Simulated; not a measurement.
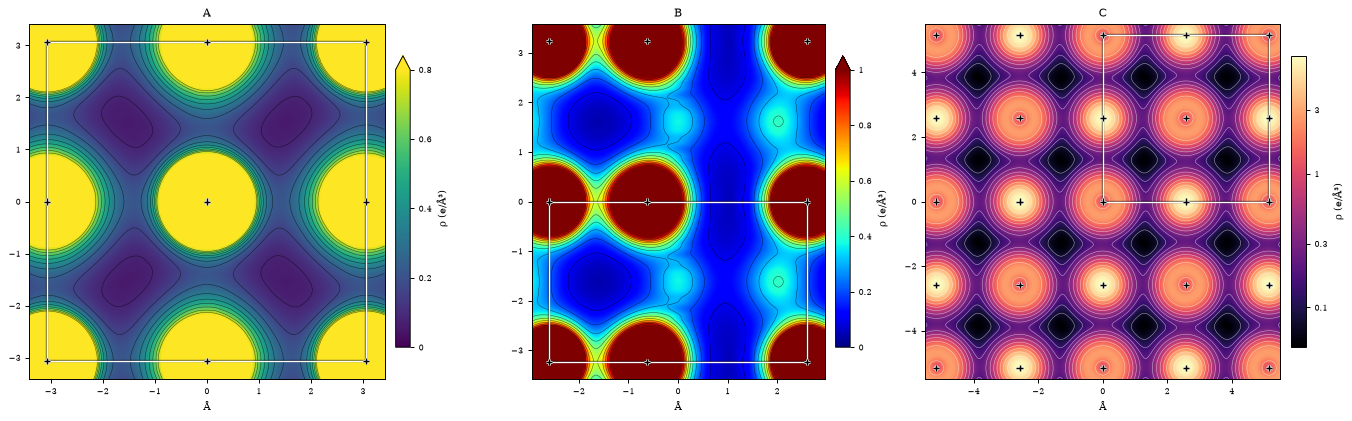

The valence electron density of 3 systems, each on a plane through atoms (crosses mark nuclei in the plane).

Level of theory: DFT, PBE, plane waves, PAW.

System 1: SrO, the (100) plane of the conventional cell. Space group Fm-3m; started from the rocksalt prototype, which need not be the ambient phase.

```
CELL_PARAMETERS angstrom
5.15978 0.00000 0.00000
0.00000 5.15978 0.00000
0.00000 0.00000 5.15978
ATOMIC_POSITIONS crystal
Sr 0.00000 0.00000 0.00000
Sr 0.50000 0.50000 0.00000
Sr 0.50000 0.00000 0.50000
Sr 0.00000 0.50000 0.50000
O 0.50000 0.00000 0.00000
O 0.00000 0.50000 0.00000
O 0.00000 0.00000 0.50000
O 0.50000 0.50000 0.50000
```

System 2: ZnO, the (11̄0) plane of the conventional cell. Space group P6₃mc; started from the wurtzite prototype, which need not be the ambient phase; computed pressure about 6 GPa in this cell.

```cif
data_structure
_symmetry_space_group_name_H-M 'P 1'
_symmetry_Int_Tables_number 1
_cell_length_a 3.2353
_cell_length_b 3.2353
_cell_length_c 5.2110
_cell_angle_alpha 90.000
_cell_angle_beta 90.000
_cell_angle_gamma 120.000
_cell_volume 47.24
loop_
_atom_site_label
_atom_site_type_symbol
_atom_site_fract_x
_atom_site_fract_y
_atom_site_fract_z
_atom_site_occupancy
Zn1 Zn 0.33333 0.66667 0.99765 1
Zn2 Zn 0.66667 0.33333 0.49765 1
O1 O 0.33333 0.66667 0.37735 1
O2 O 0.66667 0.33333 0.87735 1
```

System 3: CdTe, the (001) plane of the conventional cell. Space group Fm-3m; started from the rocksalt prototype, which need not be the ambient phase.

```cif
data_structure
_symmetry_space_group_name_H-M 'P 1'
_symmetry_Int_Tables_number 1
_cell_length_a 6.1311
_cell_length_b 6.1311
_cell_length_c 6.1311
_cell_angle_alpha 90.000
_cell_angle_beta 90.000
_cell_angle_gamma 90.000
_cell_volume 230.47
loop_
_atom_site_label
_atom_site_type_symbol
_atom_site_fract_x
_atom_site_fract_y
_atom_site_fract_z
_atom_site_occupancy
Cd1 Cd 0.00000 0.00000 0.00000 1
Cd2 Cd 0.50000 0.50000 0.00000 1
Cd3 Cd 0.50000 0.00000 0.50000 1
Cd4 Cd 0.00000 0.50000 0.50000 1
Te1 Te 0.50000 0.00000 0.00000 1
Te2 Te 0.00000 0.50000 0.00000 1
Te3 Te 0.00000 0.00000 0.50000 1
Te4 Te 0.50000 0.50000 0.50000 1
```

Which map belongs to which system?

Answer. Panel A is system 3, CdTe: the plane holds Cd and Te. Cd–Te (3.07 Å): ρ at the midpoint is about 0.22 e/Å³. Panel B is system 2, ZnO: the plane holds Zn and O. Zn–O (1.98 Å): the density is about 0.6 e/Å³ at the midpoint. Panel C is system 1, SrO: the plane holds Sr and O. Sr–O (2.58 Å): ρ at the midpoint is about 0.23 e/Å³.

Wall-clock times: PBE single point (2 atoms), 0.7 s on 4 threads; PBE relaxation (2 atoms), 5.7 s on 2 threads; PBE band structure (4 atoms), 13 s on 2 threads. They ran on Arm Neoverse N1. Launch command of the longest: `dft run input.yaml --threads 2 --pin off --max-ram 2211MiB --backend cpu --events-out ev --progress --plain --runs-dir out`. Each time covers all that its run computed. The hosts were shared with other jobs. The program was a development build.
